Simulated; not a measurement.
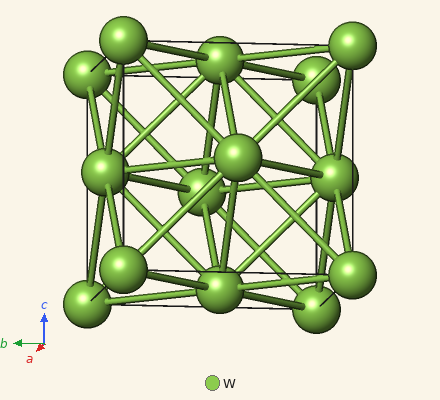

W (Fm-3m, No. 225): the geometry given to an electronic-structure calculation, possibly off equilibrium; the starting structure was generated, so it need not be a known form of this composition.

```cif
data_structure
_symmetry_space_group_name_H-M 'Fm-3m'
_symmetry_Int_Tables_number 225
_cell_length_a 3.9813
_cell_length_b 3.9813
_cell_length_c 3.9813
_cell_angle_alpha 90.000
_cell_angle_beta 90.000
_cell_angle_gamma 90.000
_cell_volume 63.11
loop_
_atom_site_label
_atom_site_type_symbol
_atom_site_symmetry_multiplicity
_atom_site_Wyckoff_symbol
_atom_site_fract_x
_atom_site_fract_y
_atom_site_fract_z
_atom_site_occupancy
W1 W 4 a 0.00000 0.00000 0.00000 1
```

What will an integrated-DPC-like image along [111] show? Simulated as the projected potential of neutral atoms (B = 0.5 Å²) blurred by a 0.61 Å probe, the thin-sample limit of integrated differential phase contrast. The display is stretched by a gamma of 0.65; percentages refer to the linear signal. Shot noise was added.

The columns repeat on a hexagonal net with a repeat of 1.63 Å (plane group p6mm). All columns are alike (W). The shortest distance between visible columns is 1.63 Å in projection. Along the beam the structure repeats every 6.90 Å (by the cell; the image doesn't show it).

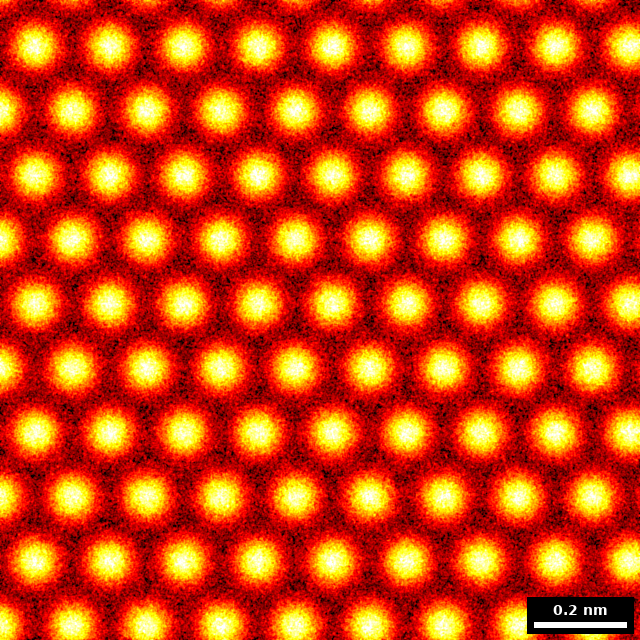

The simulated image.

The PBE single point behind this took 0.86 s (wall time) on 2 threads (processor not recorded). The program was a development build.
